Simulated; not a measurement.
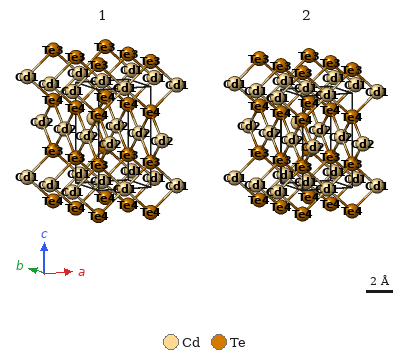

Two geometries of a crystal of CdTe (a generated structure, set up in P4_2/mmc) (coarse preliminary run), drawn at one scale. One is the start of a relaxation, the other its converged end. The picture is a ball-and-stick view of the cell of the calculation, repeated 1 × 2 × 1 with one cell outlined, seen slightly off an axis.

These are results of DFT PBE, scalar-relativistic, plane waves, PAW, not measurements. Set-up: plane-wave cutoff 420 eV; k-point mesh 4 × 4 × 4; occupations gaussian; smearing width 0.1 eV; no spin polarisation; cell and atoms relaxed; force threshold 0.04 eV/Å; at most 70 steps.

Which of the two is the end point?

Structure 1 is the relaxed one. No atom moves by more than 0.005 Å relative to the cell. The volume changes by +17.8 %, with a = b 4.193 → 4.403 Å (+5.0 %), c 7.372 → 7.876 Å (+6.8 %). Among the contacts that change: Cd1–Te3 2.791 → 2.954 Å. The space group stays P4_2/mmc (No. 131). After 3 accepted moves (4 points after the start) the energy has fallen by 119 meV per atom. All forces vanish by symmetry, so only the cell relaxes. The pressure goes from 7.22 to 0.04 GPa. The SCF was repeated once at an unchanged geometry on a basis and grid sized afresh for the cell, which shifted the energy by 0.9 meV per atom at most. Cost: 17 s on 1 thread of Intel(R) Xeon(R) 6975P-C (Granite Rapids) (shared host), peak memory 0.49 GiB.

Limits of the set-up: the k-point mesh may be coarse for a cell with partly filled bands.
